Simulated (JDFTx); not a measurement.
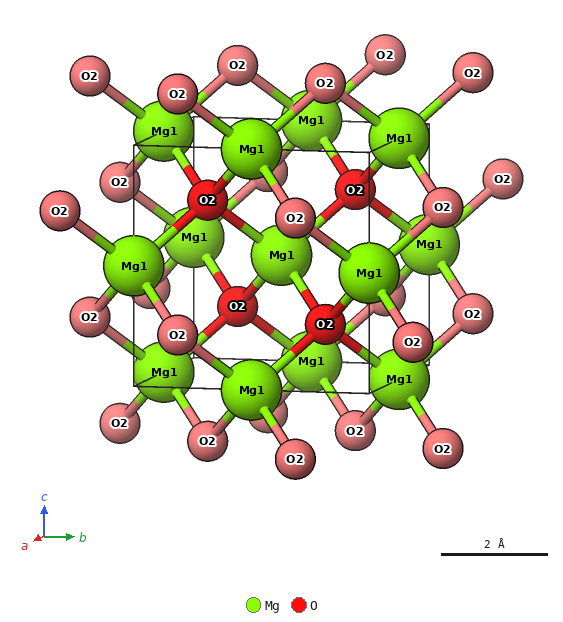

*The input geometry (ball-and-stick view of the cell 4 times as large as that of the calculation, set on its symmetry axes, seen slightly off an axis; neighbours outside the cell are drawn fainter; atoms are numbered from 1 in the order of the input).*

**Run report: MgO, wannier calculation**

System: MgO (F-43m, 2 atoms in the cell).
Method: Kohn-Sham DFT of a periodic cell, PBE, PseudoDojo-SR-PBE-0.5-standard, no spin polarisation (JDFTx 1.7.0 (patched build)).

The structure was built on a prototype by a generator; it need not be a known phase.

### Input
```
include MgO.lattice
coords-type Lattice
include MgO.ionpos

ion-species pseudo/Mg.upf
ion-species pseudo/O.upf
elec-cutoff 42 336
elec-ex-corr gga-PBE
kpoint-folding 5 5 5
elec-smearing Fermi 0.0018374661
elec-n-bands 14
forces-output-coords Cartesian

wannier-initial-state run.$VAR
wannier-dump-name wannier.$VAR
wannier localizationMeasure RealSpace bStart 4 saveWfnsRealSpace no
wannier-minimize nIterations 1000 energyDiffThreshold 1e-6
wannier-center Gaussian 0.8064 0.8107 0.8330 1.2
wannier-center Gaussian 0.5274 0.8468 0.8271 1.2
wannier-center Gaussian 0.8078 0.6400 0.7836 1.2
wannier-center Gaussian 0.8238 0.7875 0.5967 1.2
```

Hardware: 1 thread of Arm Neoverse V1, 24 GiB of memory available, shared host.

Launch command:
```bash
wannier -c 1 -i wannier.in -o wannier.out
```

### The program's output
```
*************** JDFTx 1.7.0 (patched build) ***************

Input parsed successfully to the following command list (including defaults):
[... the input with its defaults ...]

---------- Setting up symmetries ----------

Found 48 point-group symmetries of the bravais lattice
Found 24 space-group symmetries with basis
Applied RMS atom displacement 0 bohrs to make symmetries exact.

---------- Initializing the Grid ----------
R =
[            0      4.35801      4.35801  ]
[      4.35801            0      4.35801  ]
[      4.35801      4.35801            0  ]
unit cell volume = 165.537
G =
[  -0.720878   0.720878   0.720878  ]
[   0.720878  -0.720878   0.720878  ]
[   0.720878   0.720878  -0.720878  ]
Minimum fftbox size, Smin = [  52  52  52  ]
Chosen fftbox size, S = [  54  54  54  ]

---------- Initializing tighter grid for wavefunction operations ----------
R =
[            0      4.35801      4.35801  ]
[      4.35801            0      4.35801  ]
[      4.35801      4.35801            0  ]
unit cell volume = 165.537
G =
[  -0.720878   0.720878   0.720878  ]
[   0.720878  -0.720878   0.720878  ]
[   0.720878   0.720878  -0.720878  ]
Minimum fftbox size, Smin = [  36  36  36  ]
Chosen fftbox size, S = [  36  36  36  ]

---------- Exchange Correlation functional ----------
Initalized PBE GGA exchange.
Initalized PBE GGA correlation.

---------- Setting up pseudopotentials ----------
Width of ionic core gaussian charges (only for fluid interactions / plotting) set to 0

Reading pseudopotential file 'pseudo/Mg.upf':
  'Mg' pseudopotential, 'PBE' functional
  Generated using ONCVPSP code by D. R. Hamann
  10 valence electrons, 3 orbitals, 4 projectors, 1001 radial grid points, with lMax = 1
    2S    l: 0   occupation:  2.0   eigenvalue: -2.934267
    2P    l: 1   occupation:  6.0   eigenvalue: -1.713025
    3S    l: 0   occupation:  2.0   eigenvalue: -0.172924
  Core radius for overlap checks: 1.50 bohrs.

Reading pseudopotential file 'pseudo/O.upf':
  'O' pseudopotential, 'PBE' functional
  Generated using ONCVPSP code by D. R. Hamann
  6 valence electrons, 2 orbitals, 5 projectors, 936 radial grid points, with lMax = 2
    2S    l: 0   occupation:  2.0   eigenvalue: -0.880572
    2P    l: 1   occupation:  4.0   eigenvalue: -0.331869
  Core radius for overlap checks: 1.39 bohrs.

Initialized 2 species with 2 total atoms.

Folded 1 k-points by 5x5x5 to 125 k-points.

---------- Setting up k-points, bands, fillings ----------
Adding inversion symmetry to k-mesh for non-inversion-symmetric unit cell.
Reduced to 10 k-points under symmetry.
Computing the number of bands and number of electrons
Reading initial fillings from 'run.fillings'.
nElectrons:  16.000000   nBands: 14   nStates: 10

----- Setting up reduced wavefunction bases (one per k-point) -----
average nbasis = 2149.592 , ideal nbasis = 2152.102

---------- Setting up ewald sum ----------
Optimum gaussian width for ewald sums = 1.979333 bohr.
Real space sum over 1331 unit cells with max indices [  5  5  5  ]
Reciprocal space sum over 2197 terms with max indices [  6  6  6  ]

---------- Allocating electronic variables ----------
Reading eigenvalues from 'run.eigenvals'.
Initializing wave functions:  reading from 'run.wfns'

----- Initializing Supercell corresponding to k-point mesh -----
Lattice vector linear combinations in supercell:
[   5   0   0  ]
[   0   5   0  ]
[   0   0   5  ]
Supercell lattice vectors:
[  0  21.7901  21.7901  ]
[  21.7901  0  21.7901  ]
[  21.7901  21.7901  0  ]

---------- Initializing Wannier Function solver ----------

---------- Initializing supercell grid for Wannier functions ----------
R =
[            0      21.7901      21.7901  ]
[      21.7901            0      21.7901  ]
[      21.7901      21.7901            0  ]
unit cell volume = 20692.1
G =
[  -0.144176   0.144176   0.144176  ]
[   0.144176  -0.144176   0.144176  ]
[   0.144176   0.144176  -0.144176  ]
Minimum fftbox size, Smin = [  92  92  92  ]
Chosen fftbox size, S = [  96  96  96  ]
Constructing Wigner-Seitz cell: 12 faces (12 quadrilaterals, 0 hexagons)
nbasis = 2891 for k = [   0.000   0.000   0.000  ]
nbasis = 268699 for k = [   0.000   0.000   0.000  ]

WannierMinimize: Iter:   0  Omega:  1.081106817298677e+01  |grad|_K:  4.606e-01
WannierMinimize: Iter:   1  Omega:  1.069207422652563e+01  |grad|_K:  3.156e-01  alpha:  1.000e+00  linmin: -1.775e-01
WannierMinimize: Iter:   2  Omega:  1.065968867582888e+01  |grad|_K:  2.385e-01  alpha:  1.000e+00  linmin:  3.288e-01
WannierMinimize: Iter:   3  Omega:  1.065181932288884e+01  |grad|_K:  1.313e-01  alpha:  1.000e+00  linmin:  4.305e-01
WannierMinimize: Iter:   4  Omega:  1.064957495127106e+01  |grad|_K:  5.598e-02  alpha:  1.000e+00  linmin: -4.496e-01
WannierMinimize: Iter:   5  Omega:  1.064849376667318e+01  |grad|_K:  4.295e-02  alpha:  1.000e+00  linmin: -7.316e-01
WannierMinimize: Iter:   6  Omega:  1.064684441913788e+01  |grad|_K:  5.089e-02  alpha:  1.000e+00  linmin: -2.016e-01
WannierMinimize: Iter:   7  Omega:  1.064618224684255e+01  |grad|_K:  9.072e-02  alpha:  1.000e+00  linmin:  1.192e-01
WannierMinimize: Iter:   8  Omega:  1.064518295348605e+01  |grad|_K:  4.447e-02  alpha:  1.000e+00  linmin: -5.240e-01
WannierMinimize: Iter:   9  Omega:  1.064422286616181e+01  |grad|_K:  4.152e-02  alpha:  1.000e+00  linmin: -3.127e-01
[... 175 further cycles ...]
WannierMinimize: Iter: 185  Omega:  1.051100694752924e+01  |grad|_K:  1.802e-03  alpha:  1.000e+00  linmin: -4.837e-02
WannierMinimize: Iter: 186  Omega:  1.051100525434237e+01  |grad|_K:  1.854e-03  alpha:  1.000e+00  linmin: -1.846e-02
WannierMinimize: Iter: 187  Omega:  1.051100393724726e+01  |grad|_K:  1.657e-03  alpha:  1.000e+00  linmin: -9.156e-02
WannierMinimize: Iter: 188  Omega:  1.051100248838639e+01  |grad|_K:  1.949e-03  alpha:  1.000e+00  linmin: -1.506e-01
WannierMinimize: Iter: 189  Omega:  1.051099970862343e+01  |grad|_K:  2.740e-03  alpha:  1.000e+00  linmin: -5.609e-02
WannierMinimize: Iter: 190  Omega:  1.051099625266002e+01  |grad|_K:  3.423e-03  alpha:  1.000e+00  linmin: -1.456e-02
WannierMinimize: Iter: 191  Omega:  1.051099324377853e+01  |grad|_K:  2.249e-03  alpha:  1.000e+00  linmin: -6.784e-02
WannierMinimize: Iter: 192  Omega:  1.051099135569512e+01  |grad|_K:  1.467e-03  alpha:  1.000e+00  linmin: -1.101e-02
WannierMinimize: Iter: 193  Omega:  1.051099070467552e+01  |grad|_K:  1.174e-03  alpha:  1.000e+00  linmin: -2.935e-01
WannierMinimize: Iter: 194  Omega:  1.051098989029246e+01  |grad|_K:  1.117e-03  alpha:  1.000e+00  linmin: -2.154e-01
WannierMinimize: Converged (|Delta Omega|<1.000000e-06 for 2 iters).

Optimum spread:
	Omega:  1.051098989029246e+01
	OmegaI: 8.766158658019654e+00

Centers in lattice coords:
	[ 0.709015 0.70582 0.881982 ] spread: 2.62817 bohr^2
	[ 0.703487 0.881993 0.70628 ] spread: 2.62822 bohr^2
	[ 0.705422 0.70375 0.708821 ] spread: 2.6279 bohr^2
	[ 0.882075 0.708439 0.702918 ] spread: 2.6267 bohr^2
Dumping 'wannier.mlwfH' ... done. Relative discarded imaginary part: 2.403259e-06
Done!
```

### Results in brief

- outcome: converged
- space group (tolerance 0.01 Å): F-43m (216)
- wall time: 85 s
- peak memory: 0.16 GiB

### Remarks

Points of doubt noted for this run: coarse mesh; may be a local minimum.
